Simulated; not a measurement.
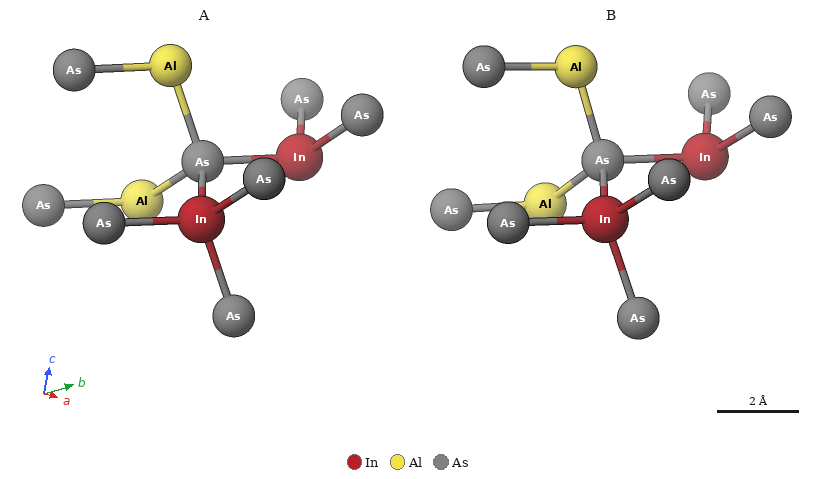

Two geometries of a crystal of In40Al24As64 (a generated structure, set up in P1), drawn at one scale. One is the start of a relaxation, the other its converged end. A ball-and-stick model of the atoms within 4.2 Å of the atom that moves most (axes of the cell of the calculation), seen slightly off an axis.

The calculation used an electronic-structure code, DFT, PBEsol, PAW, plane waves. Set-up: plane-wave cutoff 420 eV; k-point mesh 1 × 1 × 1; mesh shifted by (0.5, 0.5, 0.5); no spin polarisation; cell relaxed at fixed shape; force threshold 0.03 eV/Å; at most 80 steps.

### Which of the two is the end point?

Structure B is the relaxed one. Over 4 geometry steps the energy falls by 41.2 meV per atom. The largest force component goes from 1.8 to 0.026 eV/Å. The pressure goes from 0.57 to −0.01 GPa. The largest move relative to the cell is that of an As atom, 0.21 Å along [−2 −2 1]. By element the largest moves are As 0.21 Å, In 0.14 Å, Al 0.12 Å. The drawn cell changes as follows: a = b = c 16.773 → 16.762 Å (−0.1 %); the volume changes by −0.2 %. Near-neighbour distances that change, for instance: Al–As 2.588 → 2.458 Å, As–In 2.554 → 2.659 Å, As–In 2.563 → 2.626 Å, Al–As 2.564 → 2.500 Å. Among the angles between lasting bonds that change: Al–As–Al 108.7° → 115.4°, In–As–In 108.9° → 104.8°, As–In–As 110.6° → 107.0°. The space group stays P1 (No. 1).

Time and hardware: the run behind this (128 atoms in its input) needed 17 s of wall time on one NVIDIA GB300 GPU, with 8 threads of Arm Neoverse V2. Command: `dft run in.yaml --threads 8 --pin off --max-ram 118750MiB --runs-dir r --events-out ev --progress --plain --backend cuda --devices 0,`. The host was shared, so the time is rough. The program was a development build.
